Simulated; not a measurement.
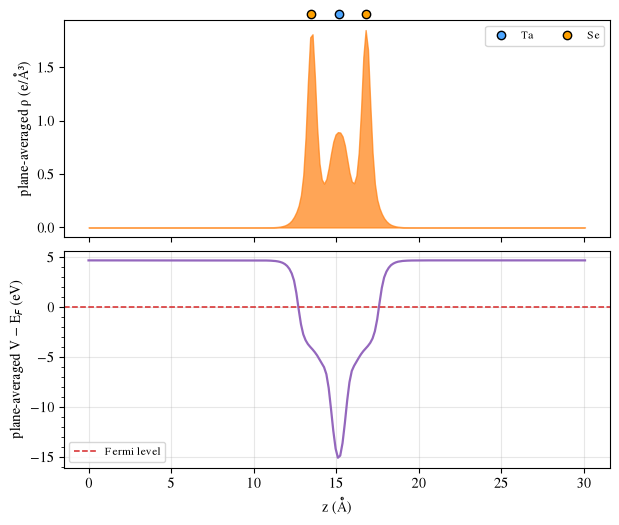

*TaSe₂. Plane average of the electrostatic potential (local pseudopotential plus Hartree) felt by an electron and of the valence electron density across the slab. Circles mark the heights of the atoms.*

A structure generated by program, which may or may not match a known phase; computed without spin polarisation.

All numbers below come from an electronic-structure code, DFT PBE, scalar-relativistic, plane waves, PAW.

In a PAW calculation such maps are meaningful between the atoms, not at the nuclei.

Input

```
crystal:
  lattice:
    - [3.5195967384, 0.0, 0.0]
    - [-1.7597983692, 3.0480601865, 0.0]
    - [0.0, 0.0, 30.2237104]
  atoms:
    - { symbol: Ta, position: [0.0, 0.0, 0.2977794546] }
    - { symbol: Se, position: [0.3333333333, 0.6666666667, 0.3519383935] }
    - { symbol: Se, position: [0.6666666667, 0.3333333333, 0.2436205158] }
  periodic: [true, true, false]
basis:
  ecutwfc: 420
kpoints:
  mp_grid: { grid: [18, 18, 1] }
hamiltonian:
  xc: pbe
scf:
  occupations: { method: gaussian, width: 0.1 }
output:
  forces: true
  stress: true
  eigenvalues: true
  write_density: true
  write_potential: true
  elf: true
  volumetric_format: npy
relax:
  adjacent_minimum: "off"
  f_tol: 0.01
  max_steps: 80
  cell: { stress_2d_tol: 0.02 }
```

Run with:

```sh
dft run input.yaml --threads 1 --pin off --max-ram 2560MiB --backend cpu --events-out ev --progress --plain --runs-dir out
```

The fields are those of the relaxed geometry.

> Read off the work function of this surface.

The potential is flat in the vacuum, 4.66 eV above the Fermi level; this is the work function, the same on both faces.

> What are the slab's thickness and the vacuum gap?

The outermost nuclei are 3.3 Å apart, in 3 atomic planes; the empty part of the cell is 26.9 Å wide.

Timing: the PBE cell relaxation behind this (3 atoms in its input) needed 1.8 min on one thread of Arm Neoverse V2, with a peak memory of 0.64 GiB. The host was shared, so the time is rough. The program was a development build.
